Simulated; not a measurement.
# CrB (Fm-3m): a series of runs, part 2 of 2

### 3 Band structure, r2SCAN+U, collinear spin, ferromagnetic start

input.yaml reads:

```yaml
crystal:
  lattice:
    - [0.0, 2.07968, 2.07968]
    - [2.07968, 0.0, 2.07968]
    - [2.07968, 2.07968, 0.0]
  atoms:
    - { symbol: Cr, position: [0.5, 0.5, 0.5], spin: 3.0 }
    - { symbol: B, position: [0.0, 0.0, 0.0] }
hamiltonian:
  xc: r2scan
  pseudopotentials: { kind: paw }
  hubbard: { sites: [{ species: Cr, l: d, u_eff: 1.0 }] }
magnetization:
  spin_polarized: true
kpoints:
  mp_grid: { grid: [11, 11, 11] }
  band_path:
    path:
      - [[0.0, 0.0, 0.0], [0.5, 0.0, 0.5], [0.5, 0.25, 0.75], [0.375, 0.375, 0.75], [0.0, 0.0, 0.0], [0.5, 0.5, 0.5], [0.625, 0.25, 0.625], [0.5, 0.25, 0.75], [0.5, 0.5, 0.5], [0.375, 0.375, 0.75]]
      - [[0.625, 0.25, 0.625], [0.5, 0.0, 0.5]]
    npoints: 14
scf:
  occupations: { method: fermi_dirac, width: 0.05 }
  n_extra_bands: 6
output:
  forces: true
  stress: true
  eigenvalues: true
  fatbands: false
```

Potentials or basis: built-in PAW.

The run is started by

```sh
$ dft run input.yaml --threads 2 --pin off --max-ram 5632MiB --backend cpu --events-out ev --progress --plain --runs-dir out
```

Standard output:

```text
Warning: RAYON_NUM_THREADS=2 ignored (pool sized by the plan → 2); use --threads N
Cr: projections on atomic orbitals take those of the free atom [Ne] 3s2 3p6 3d5 4s1, of charge +0.00 (hamiltonian.pseudopotentials.projection_atoms); the dataset's partial waves leave at most 7.0e-7 of an orbital's norm unspanned inside its sphere
B: projections on atomic orbitals take those of the free atom [He] 2s2 2p1, of charge +0.00 (hamiltonian.pseudopotentials.projection_atoms); the dataset's partial waves leave at most 3.0e-9 of an orbital's norm unspanned inside its sphere
scf.n_extra_bands = 6 over 9 filled bands (N_el = 17.0): the run solves 15 bands
Engine: dft, aarch64-unknown-linux-gnu
Pseudopotentials: kind: paw
Pseudopotential: Cr, paw, valence charge 14, recommended cutoff 500 eV (meta_gga), Cr.paw
Pseudopotential: B, paw, valence charge 3, recommended cutoff 500 eV (meta_gga), B.paw
Functional definition: r2SCAN
  parameter k0 = 0.174
  parameter k1 = 0.065
  parameter a1 = 4.9479
  exchange = r2scan_x(k0 = k0, k1 = k1, a1 = a1)
  correlation = r2scan_c
Crystal: 2 atoms, lattice volume = 17.990 Å³
Basis set: ecut = 500 eV, 459 PW (Γ), exchange–correlation on 96×96×96 points (64 copies of the dense FFT grid, shifted against one another)
Bands: 15, of which v1, the nominal top of the filled ones, is band 9 counted from 1 (8 counted from 0)
Symmetry: 48 space group operations
Space group: Fm-3m (ITA 225), of the structure as read, at distance tolerance 2.6e-5 Å
Magnetic group: BNS 225.116 (UNI 1618), of the structure as read, at distance tolerance 2.6e-5 Å
k-points: 56 of 1331
Non-local potential: Cr, projectors of the file, l = 0: 3, l = 1: 2, l = 2: 3, l = 3: 1
Non-local potential: B, projectors of the file, l = 0: 2, l = 1: 2, l = 2: 1
PAW form: soft (Blöchl's): semilocal exchange-correlation on the pseudo side does not see the compensation charge
PAW frozen core: Cr, regenerated for the run's functional (the file was generated under x = pbe(κ = 0.804, μ = 0.2195149727645171), c = pbe(β = 0.06672455060314922))
PAW frozen core: B, regenerated for the run's functional (the file was generated under x = pbe(κ = 0.804, μ = 0.2195149727645171), c = pbe(β = 0.06672455060314922))
PAW one-centre angular grid: Cr, 590 points (default); XC on 160 Gauss nodes
PAW one-centre angular grid: B, 302 points (default); XC on 160 Gauss nodes
Initial density: superposition of atomic densities (chi_scale 0.1, normalization cell)
Starting moments: Σ|m| = 3 μB on 1 of 2 sites
Initial wavefunctions: pseudopotential atomic-orbital guess
Functional: x = r2scan, c = r2scan; τ floored in thin density (d = 2e-4 eV/Å³)
SCF iter   1: F=—  HF=-3541.204123 eV  |F-HF|=—  |Δ(HF+E_count)|=         —  Δρ=3.16e-1 (↑3.16e-1 ↓1.03e-1)  dr2=2.39e1  dr2_τ=3.35e-1  dr2_m=4.05e0  M=0.935 μB ∫|m|=1.366 μB  β_m=0.30  ethr=3.10e-3  ⟨swp⟩=4.1  Hψ=7401  notcnv=0
preconditioner: auto → none  [metal: Δε(μ)=0.024 eV  Ē_g=12.591 eV  σ=0.050 eV  W_gap=0.12  n_scr=8 (ndim 8)  ℏωp=26.3 eV  f_vac=0.000  D(μ)=1.16/eV (n_scr^D=14)  sad-step TF]
[... 51 lines left out ...]
SCF iter  15: F=-3538.006068 eV  HF=-3538.006068 eV  |F-HF|=2.26e-8  |Δ(HF+E_count)|=   3.98e-8  Δρ=7.10e-6 (↑7.10e-6 ↓6.23e-6)  dr2=2.90e-8  dr2_τ=2.31e-10  dr2_m=2.27e-10  M=1.052 μB ∫|m|=1.462 μB  ethr=1.55e-11  ⟨swp⟩=1.4  Hψ=56887  notcnv=0
SCF 3 converged in 15 iterations: F = -3538.006068 eV  dr2 = 2.90e-8
this state was not tested for a lower state beside it, because the mixer in use, unlike msr1, does not test its closes by its own steps (another_mixer; see scf.mixing.algorithm and scf.lower_state_search)
NSCF: frozen V_eff on 142 k-points
SCF converged after 16 iterations
Magnetization: 1.0516 μB (9.0258 up, 7.9742 down)
Absolute magnetization: 1.4625 μB (∫|ρ↑−ρ↓|, with the PAW one-centre terms)
Spin contamination: 0.0564 ħ² per cell (⟨S²⟩ above its minimum at these occupations)
Per-site moments (μB) at R_I (Å): [(1.1165577640222906, 0.8578680000000002), (-0.1678769935848715, 0.8578680000000002)]
Free energy (F): -3538.006068 eV
Harris-Foulkes:  -3538.006068 eV  (|F-HF|=9.50e-9)
Internal energy: -3537.993957 eV  (E = F + TS)
E sigma→0 (E₀):  -3538.000012 eV
Entropy (-TS):   -0.012111 eV (-6.055 meV/atom)
Fermi energy:    16.371794 eV
--- Per-component energies (eV) ---
  E_band       = -175.238134
  E_kinetic    = 393.678321
  E_local      = -1390.356191  (includes V_loc(G=0)·N_el)
  E_nonlocal   = 92.022488
  E_hartree    = 604.610203
  E_xc         = -169.728864
  E_vxc        = -242.673710  (∫ρ·V_xc dr)
  E_hubbard    = 1.091532  (on-site DFT+U / exact-exchange correction)
  E_vhub       = -0.399820  (the Hubbard potential's part of the band-sum identity)
  E_paw        = -1283.615444  (= ΣΔE_a)
  E_vpaw       = -251.425992  (= ΣTr[D̂ρ^β])
  E_aug_tail   = 0.000224  (compensation charges beyond the density's cutoff)
  E_vtau       = 14.697019  (kinetic-family band-sum trace: ∫τ·v_τ [+ j·A + Jᵃ·Aᵃ] dr)
  E_ewald      = -1785.405456
  E_core_change = -0.290769  (= ΣΔE_core)
  E_smearing   = -0.012111  (= −TS)
  E_closure    = -0.000000  (closes the sum)
  Σ components = -3538.006068   (vs F -3538.006068, Δ=0.00e0)
--- Forces (eV/Å), atoms counted from 1 ---
  atom   1  Cr     0.00000000     0.00000000     0.00000000
  atom   2  B     -0.00000000     0.00000000    -0.00000000
  max |Σ_I F_I| component: 7.01e-29 eV/Å
--- Stress (GPa, compression-positive) ---
        4.665693      -0.000000       0.000000
        0.000000       4.665693       0.000000
       -0.000000      -0.000000       4.665693
  P = ⅓ Tr σ = 4.6657 GPa (46.657 kbar)
--- Band table (eV; the first three rows and the last of 112) ---
  k-point 0 ↑: bands = ["-58.9072", "-28.9377", "-28.9377", "-28.9377", "4.0668", "14.5250", "14.5250", "14.5250", "15.4130", "15.4130", "21.3821", "21.3821", "21.3821", "31.9675", "35.6418"]
  k-point 1 ↑: bands = ["-58.9045", "-28.9587", "-28.9402", "-28.9402", "4.2899", "14.2993", "14.5438", "14.5438", "15.1974", "15.1974", "21.1193", "21.8142", "21.8142", "31.5318", "35.6426"]
  k-point 2 ↑: bands = ["-58.8971", "-29.0146", "-28.9468", "-28.9468", "4.9397", "13.6671", "14.1635", "14.1635", "15.2125", "15.2125", "20.4551", "22.8323", "22.8323", "30.5053", "35.3171"]
  k-point 55 ↓: bands = ["-57.0789", "-27.3574", "-27.3430", "-27.2631", "9.0196", "12.5262", "12.5822", "13.7133", "19.0578", "19.0854", "19.6851", "20.9150", "21.6533", "31.7938", "33.0182"]
Occupation matrices written to <dir>
```

occupation_matrices:

```text
# The occupation matrices of the corrected shells as a run of the program 0.0.0 ended. An entry of
# hamiltonian.hubbard.sites starts from them by `starting_ns: <path of this file>`, where that key's refused
# combinations let it.
# Free energy -3538.006068 eV.
# projection_atom_Cr: [Ne] 3s2 3p6 3d5 4s1
[... 23 lines left out ...]
  site0_d_down:
    matrix:
      - [0.5732061384966698, -2.168404344971009e-19, -1.951563910473908e-18, -4.641740550953566e-18, -8.673617379884035e-19]
      - [2.168404344971009e-19, 0.25237986240336324, 2.6020852139652106e-18, 4.336808689942018e-19, -1.734723475976807e-18]
      - [-6.505213034913027e-19, -4.336808689942018e-19, 0.2523798624033632, 4.336808689942018e-19, 4.336808689942018e-19]
      - [-4.5333203337050154e-18, 0.0, 4.336808689942018e-19, 0.5732061384966692, -1.3010426069826053e-18]
      - [-8.673617379884035e-19, 0.0, 0.0, 0.0, 0.25237986240336324]
```

Wall time 2.5 min (2 threads of Arm Neoverse V1, shared host); peak memory 0.88 GiB.

Results:

| Property | Result |
| --- | --- |
| Free energy | -3538.0061 eV |
| Pressure | 4.7 GPa |
| Band gap on the k mesh | none (metal or under the smearing width) |
| Net moment | 1.05 μB per cell |
| Absolute moment | 1.46 μB per cell |
| Site moments | Cr +1.12; B -0.17 μB |

Levels at the corners of the path, in eV from the Fermi level:
Spin up:
```csv
point,band 5,band 6,band 7,band 8,band 9,band 10,band 11,band 12
Γ,-12.30,-1.85,-1.85,-1.85,-0.96,-0.96,5.01,5.01
X,-8.18,-4.21,-3.79,-0.12,0.46,0.46,1.43,1.43
W,-7.30,-4.28,-4.28,-3.23,0.46,1.47,1.47,3.56
K,-7.46,-4.65,-4.31,-2.33,0.17,0.58,1.50,4.41
Γ,-12.30,-1.85,-1.85,-1.85,-0.96,-0.96,5.01,5.01
L,-7.14,-6.69,-3.74,-3.74,0.05,0.05,2.07,9.40
U,-7.46,-4.65,-4.31,-2.33,0.17,0.58,1.50,4.41
W,-7.30,-4.28,-4.28,-3.23,0.46,1.47,1.47,3.56
L,-7.14,-6.69,-3.74,-3.74,0.05,0.05,2.07,9.40
K,-7.46,-4.65,-4.31,-2.33,0.17,0.58,1.50,4.41
U,-7.46,-4.65,-4.31,-2.33,0.17,0.58,1.50,4.41
X,-8.18,-4.21,-3.79,-0.12,0.46,0.46,1.43,1.43
```
Spin down:
```tsv
point	band 6	band 7	band 8	band 9	band 10	band 11
Γ	0.17	0.17	0.31	0.31	0.31	4.46
X	-4.33	-2.04	1.06	1.14	1.14	2.96
W	-3.69	-3.69	-2.86	2.96	2.96	2.96
K	-4.04	-3.89	-1.82	1.75	2.62	3.54
Γ	0.17	0.17	0.31	0.31	0.31	4.46
L	-6.71	-3.09	-3.09	2.30	2.30	3.95
U	-4.04	-3.89	-1.82	1.75	2.62	3.54
W	-3.69	-3.69	-2.86	2.96	2.96	2.96
L	-6.71	-3.09	-3.09	2.30	2.30	3.95
K	-4.04	-3.89	-1.82	1.75	2.62	3.54
U	-4.04	-3.89	-1.82	1.75	2.62	3.54
X	-4.33	-2.04	1.06	1.14	1.14	2.96
```

Eigenvalues of the final occupation matrices:
| site | spin | trace | eigenvalues |
| --- | --- | --- | --- |
| site 1 | 1 | 3.26 | 0.62 0.62 0.62 0.70 0.70 |
| site 1 | 2 | 1.90 | 0.25 0.25 0.25 0.57 0.57 |

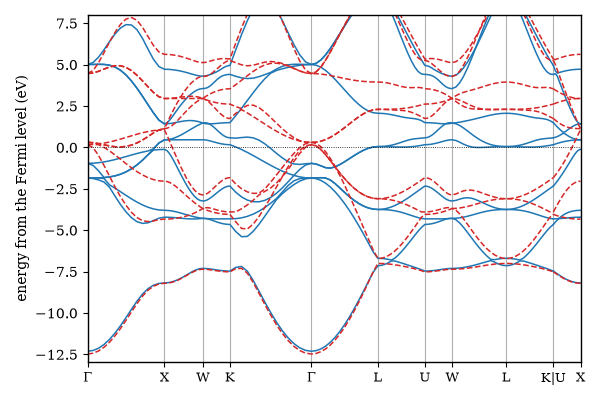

Bands along the path; spin up solid blue, spin down dashed red. Deeper bands lie below the picture.

Caveat: the magnetic or orbital state may not be the lowest; a cell with one magnetic atom can't hold antiferromagnetic order, which such compounds often take; the PAW data sets come from PBE, with cores solved anew for the run's functional, which leaves a small shift of forces and pressure; the U is typed as a test and isn't derived for this compound.

### 4 Band structure, r2SCAN+U, collinear spin, ferromagnetic start

Changes to input.yaml since step 3:

```diff
@@ -11,3 +11,3 @@
   pseudopotentials: { kind: paw }
-  hubbard: { sites: [{ species: Cr, l: d, u_eff: 1.0 }] }
+  hubbard: { sites: [{ species: Cr, l: d, u_eff: 3.0 }] }
 magnetization:
```

The run is started by

```sh
$ dft run input.yaml --threads 2 --pin off --max-ram 5632MiB --backend cpu --events-out ev --progress --plain --runs-dir out
```

It took 87 s on 2 threads of Arm Neoverse V1, shared host; peak memory 0.94 GiB.

The run converged, but a check on its numbers failed (symmetry, net force, bounds or a known fault of this set-up), so they aren't taken as properties of the crystal.

Caveat: the magnetic or orbital state may not be the lowest; the result breaks the symmetry of the cell; a cell with one magnetic atom can't hold antiferromagnetic order, which such compounds often take; the PAW data sets come from PBE, with cores solved anew for the run's functional, which leaves a small shift of forces and pressure; the U is typed as a test and isn't derived for this compound.
